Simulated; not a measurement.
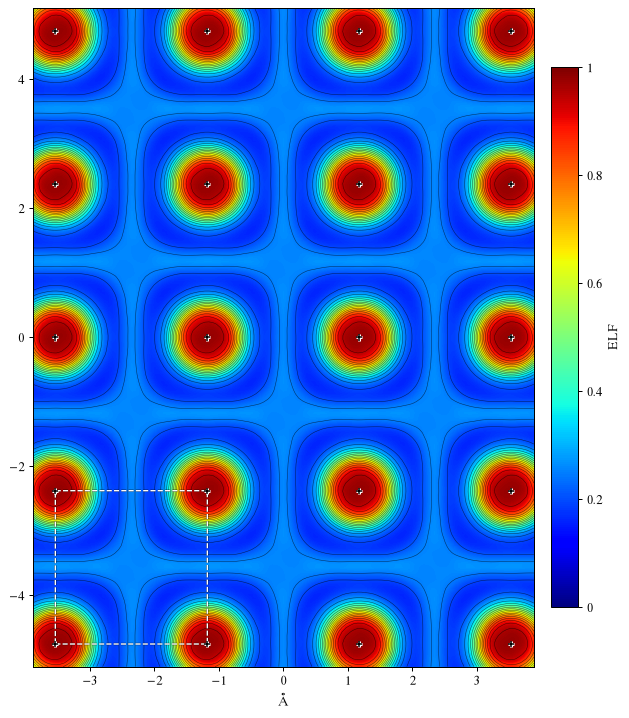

The ELF on a plane through atoms (crosses mark nuclei in the plane).

Level of theory: DFT, LDA (PW92), plane waves (420 eV) with PAW, scalar-relativistic.

Candidates:
A. Cd, a = 4.31 Å, b = 4.31 Å, c = 4.31 Å, α = 90.00°, β = 90.00°, γ = 90.00°. Space group Fm-3m; set up as Cd, fcc; a generated structure, not necessarily the stable one; a base cell at its own volume.
B. Co, a = 2.36 Å, b = 7.22 Å, c = 2.38 Å, α = 90.00°, β = 90.00°, γ = 90.00°. Space group Cmcm; set up as Co, beta-Sn type; a generated structure, not necessarily the stable one; computed without spin polarisation.

Which system is this?

Answer. Candidate B: Co on the (010) plane of the conventional cell, which holds Co. Co–Co (2.38 Å): the ELF is about 0.30 at the midpoint: no shared electron pair shows on this line.

Time and hardware: of two timed runs behind this, the shorter needed 1.2 s of wall time and the longer 92 s, on 2 threads (processor not recorded). The program was a development build.
